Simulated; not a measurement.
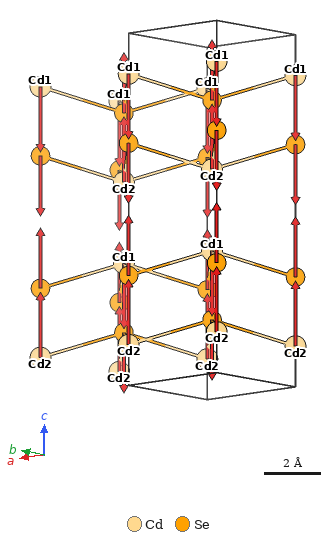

A relaxation of solid CdSe (built on the HgF-139 type type). The starting structure is drawn; red arrows show the displacements (the part carried along by the change of the cell is left out), 3 times their true length.

Style: ball-and-stick. Shown: the conventional cell (2 times the calculation's cell), repeated 2 × 1 × 1 with one cell outlined, from a free direction. Lengths and directions refer to the drawn axes.

Level of theory: DFT, PBEsol, plane waves, PAW.

Input
```yaml
crystal:
  lattice:
    - [-2.12564967, 2.12564967, 6.41682503]
    - [2.12564967, -2.12564967, 6.41682503]
    - [2.12564967, 2.12564967, -6.41682503]
  atoms:
    - { symbol: Cd, position: [0.88451596, 0.88451596, 0.0] }
    - { symbol: Cd, position: [0.11548404, 0.11548404, 0.0] }
    - { symbol: Se, position: [0.6881518, 0.6881518, 0.0] }
    - { symbol: Se, position: [0.3118482, 0.3118482, 0.0] }
kpoints:
  mp_grid: { grid: [8, 8, 8] }
hamiltonian:
  xc: pbesol
scf:
  occupations: { method: fermi_dirac, width: 0.03 }
relax:
  f_tol: 0.01
  cell: {}
  max_steps: 120
output:
  write_density: true
  write_potential: true
  elf: true
  volumetric_format: npy
```

Command:
```bash
dft run input.yaml --threads 2 --pin off --max-ram 2211MiB --backend cpu --events-out ev --progress --plain --runs-dir out
```

Describe the change and its energy.

Over 11 accepted moves (12 points after the start) the energy falls by 549 meV per atom. Largest force component: 1.6 eV/Å at the start, 0.0034 eV/Å at the end. The pressure goes from −3.62 to 0.03 GPa. At 1 point the geometry stayed and the basis and grid were re-selected for the new cell (energy shift of 0.2 meV per atom at most each time). The largest moves relative to the cell, 0.80 Å, are those of Cd1 and Cd2. Cd2 goes along +c. By element the largest moves are Cd 0.80 Å, Se 0.74 Å. Cell: a = b 4.251 → 3.867 Å (−9.0 %), c 12.834 → 14.223 Å (+10.8 %). Volume −8.3 %. Near-neighbour distances that change, for instance: Cd1–Se4 3.147 → 2.782 Å, Cd1–Se3 2.520 → 2.733 Å. Bond angles that change, for instance: Cd1–Se3–Cd2 107.2° → 79.4°, Se3–Cd2–Se4 72.8° → 100.6°, Se3–Cd2–Se3 145.5° → 158.8°. The space group stays I4/mmm (No. 139).

Limits of the set-up: without a dispersion correction the spacing of layers or molecules that only dispersion holds together is unreliable.

The PBEsol relaxation behind this (4 atoms in its input) took 1.8 min of wall time on 2 threads of Arm Neoverse V2, with a peak memory of 0.6 GiB. The host was shared, and the program was a development build.
